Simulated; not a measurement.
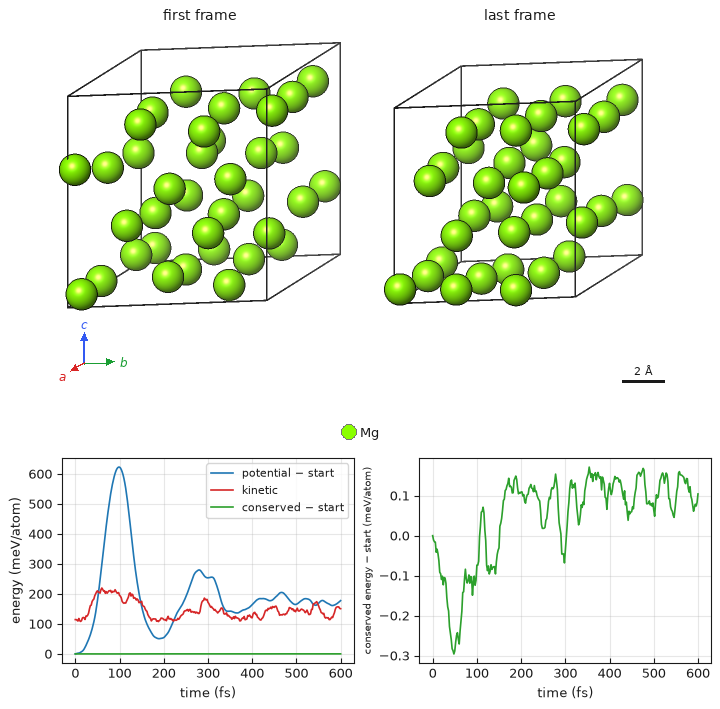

A Born-Oppenheimer molecular dynamics run of a 36-atom cell of Mg, 600 fs long. It starts from the last geometry of an earlier run, with fresh velocities. The picture is a spheres-only view of the simulation cell, seen slightly off an axis.

Method: DFT PBE, scalar-relativistic, plane waves, PAW. Set-up: plane-wave cutoff 420 eV; k-point mesh 2 × 2 × 1; Fermi-Dirac smearing 0.11 eV; low-accuracy preset; Langevin thermostat and barostat (NPT); set temperature 910 K; time step 2 fs; friction 0.01 per fs; target pressure 20 GPa.

**How well is the energy conserved, and can the run be trusted?**

The conserved quantity stays between −0.3 and 0.17 meV per atom of its start. A straight-line fit has a slope that amounts to +0.26 meV per atom over 600 fs (0.2 % of the mean kinetic energy), its mean offset in the second half is under 0.1 %, and the ripple about the line is 0.3 % of the kinetic energy's fluctuation. With a drift under 2 % and a ripple under 7 %, the integration is accurate. Over the second half the temperature averages 1068 K (spread ±118 K). The potential energy in the second half lies on average 176 meV per atom above the first frame. The mean pressure there is 19.6 GPa. The volume ends −23.6 % from the start.

Limits of the set-up: the k-point mesh may be coarse for a cell with partly filled bands; the program's low-accuracy preset was used.

The run took 13 min on 4 threads of AMD EPYC 9R45 96-Core Processor (Zen 5), with other jobs on the host, peak memory 3.3 GiB.
